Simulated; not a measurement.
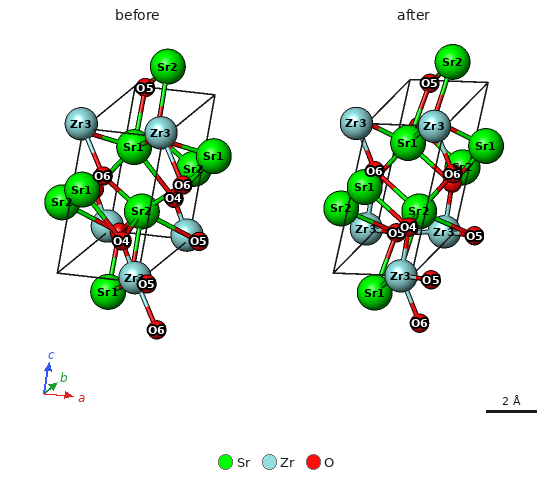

The structure of a crystal of Sr$_{2}$ZrO$_{4}$ (built on the K2PdF4-12 type type) before (left) and after (right) a relaxation, at one scale.

Style: ball-and-stick. Shown: the cell of the calculation, reduced to other axes, slightly off an axis. Lengths and directions refer to the drawn axes.

Case: shaken.

Theory: DFT, PBEsol, plane waves, PAW. Set-up: plane-wave cutoff 420 eV; k-point mesh 4 × 4 × 6; occupations fermi dirac; smearing width 0.05 eV; no spin polarisation; cell and atoms relaxed; force threshold 0.01 eV/Å; at most 120 steps.

Q: What changed between the two?

A: Over 14 accepted moves (17 points after the start) the energy falls by 794 meV per atom. Largest force component: 15 eV/Å at the start, 0.0024 eV/Å at the end. Pressure: 22.17 GPa at the start and −0.02 GPa at the end. The SCF was repeated 3 times at an unchanged geometry on a basis and grid sized afresh for the cell, which shifted the energy by 6.1 meV per atom at most. The atom that moves furthest relative to the cell is an O atom (0.58 Å roughly along [3 −1 2]). Largest moves by element: O 0.58 Å, Zr 0.40 Å, Sr 0.31 Å. The volume changes by −1.1 %, with a 3.446 → 3.457 Å (+0.3 %), b 5.928 → 5.731 Å (−3.3 %), c 6.041 → 6.255 Å (+3.5 %), α 60.7° → 61.2°, β 89.7° → 83.5°, γ 89.7° → 95.4°. Among the contacts that change: O–Zr 2.959 → 2.026 Å, O–Sr 2.974 → 2.495 Å, O–Zr 1.582 → 2.020 Å, Sr–Zr 3.745 → 3.308 Å. New bonds form, among them: O–Zr (2.96 → 2.03 Å). Among the angles between lasting bonds that change: Sr–O–Zr 160.9° → 122.7°, Sr–O–Zr 114.7° → 140.2°, O–Sr–O 117.1° → 138.1°. The space group stays P1 (No. 1). Cost: 66 s on 4 threads of Arm Neoverse V2 (shared host), peak memory 0.49 GiB.
